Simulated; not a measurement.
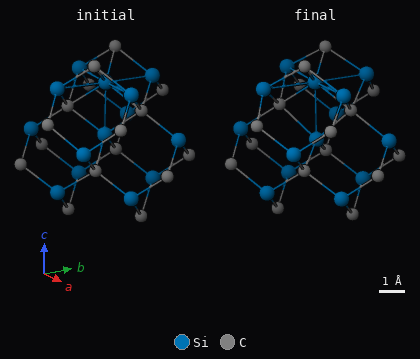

The structure of a defect cell of composition Si33C32 (cell charge +2) before (left) and after (right) a relaxation, at one scale.

A ball-and-stick model of the atoms within 4.2 Å of the atom that moves most (axes of the cell of the calculation (origin shifted)), seen from a free direction.

Level of theory: DFT, PBEsol, PAW, plane waves. Settings: plane-wave cutoff 420 eV; k-point mesh 1 × 1 × 1; mesh shifted by (0.25, 0.25, 0.25); no spin polarisation; atoms relaxed in a fixed cell; force threshold 0.03 eV/Å; at most 80 steps.

Question: What changed between the two?

Answer: The atom that moves furthest is a Si atom (0.23 Å along [0 1 −3]). By element the largest moves are Si 0.23 Å, C 0.11 Å. The lattice vectors keep their values. Near-neighbour distances that change, for instance: Si–Si 3.069 → 3.449 Å, Si–Si 3.089 → 3.448 Å, Si–Si 2.165 → 2.400 Å, Si–Si 2.147 → 2.363 Å. Among the angles between lasting bonds that change: C–Si–C 110.1° → 96.2°, C–Si–C 109.1° → 120.7°, Si–Si–C 129.5° → 119.5°. After 7 accepted moves (9 points after the start) the energy has fallen by 4.742 eV per cell of the calculation. Largest force component: 6.8 eV/Å at the start, 0.0098 eV/Å at the end. The line search rejected the trial steps at points 5, 7 of the run, counted from 0. The run took 26 s on 8 threads of Intel(R) Xeon(R) 6975P-C, peak memory 1.1 GiB.

Limits of the set-up: the cell is charged, on a uniform background, and energies carry no finite-size correction.
